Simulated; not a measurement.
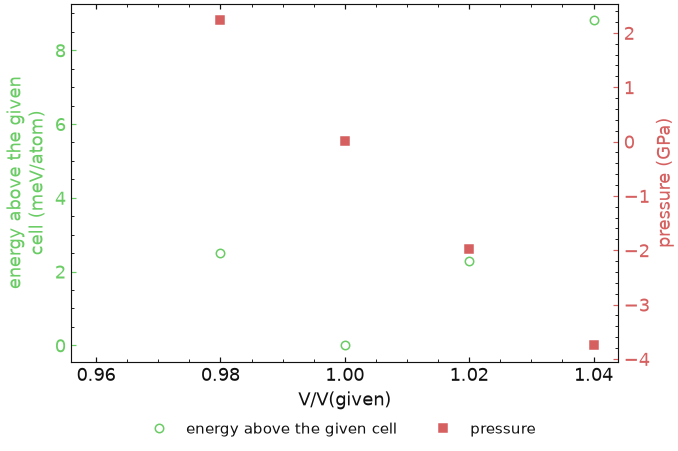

The plot gives the computed energy above the given cell and pressure against V/V(given) for Gd₂SO₂, space group P-3m1 (No. 164) (cell built by us, not taken from a database).

Cell as given: a = 3.924 Å, b = 3.924 Å, c = 6.805 Å, α = 90.00°, β = 90.00°, γ = 120.00°; 5 atoms.

How it was computed, with an electronic-structure code: plane-wave density functional theory, PAW datasets, Gaussian smearing 0.05 eV: equation of state, the given zero-pressure cell scaled in volume with shape and atoms relaxed (as far as symmetry leaves them free). Level: BLYP, collinear spin. Hubbard U_eff: Gd 6 eV. The state reached is antiferromagnetic.

```
                setting   value
exact exchange fraction       0
          fraction rule   fixed
     exchange screening   0 1/Å
            wave cutoff  420 eV
                 k mesh   8×8×4
```

V(given) is 18.15 Å³/atom.

The point at V/V(given) 0.96 is left out of the plot. What does the calculation give there?

```json
{"V/V(given)": "0.96", "energy above the given cell (meV/atom)": "10.28", "pressure (GPa)": "4.69"}
```

Limits of the calculation: no spin-orbit coupling, which matters for these elements; state of the open shells carried from another run.

Timing: 5 of the runs behind this (BLYP+U fixed-volume relaxation; inputs of 5 atoms) took 22 to 31 s of wall time each (median 30 s), on 8 threads of Arm Neoverse V1. Launch command: `dft run input.yaml --threads 8 --pin off --max-ram 12288MiB --backend cpu --events-out ev --progress --plain --runs-dir out`. The hosts were shared, so the times are rough. The program was a development build.
